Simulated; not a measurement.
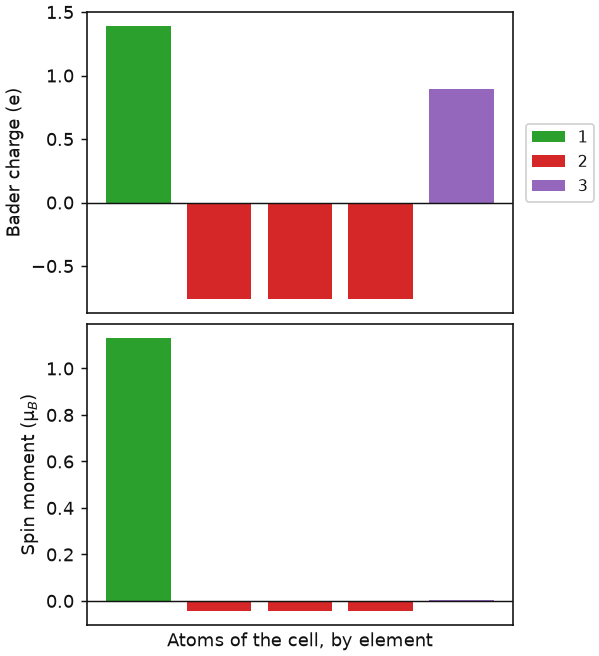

Bader charges of the atoms (positive: electrons lost), with their spin moments below.

The material is TlCoF$_{3}$, space group Pm-3m (No. 221), 5 atoms in the cell; a = 4.14 Å, b = 4.14 Å, c = 4.14 Å, α = 90.00°, β = 90.00°, γ = 90.00°.

Computed with an electronic-structure code: DFT with r2SCAN, PAW plane waves, Ueff = 4.06 eV on Co d, spin-polarised, 6×6×6 k mesh, 500 eV cutoff.

Q: Which number is which element?

A: 1 is Co; 2 is F; 3 is Tl. The Bader charges are Co +1.39 e, Tl +0.90 e and F −0.76 e.

This magnetic state lies 401 meV an atom above the lowest one found. The structure was built from a prototype or by substitution, so it need not be a known phase. Spin-orbit coupling is left out, which matters for Tl.

Time and hardware: the run behind this (5 atoms in its input) took 51 s on one thread (processor not recorded). The program was a development build.
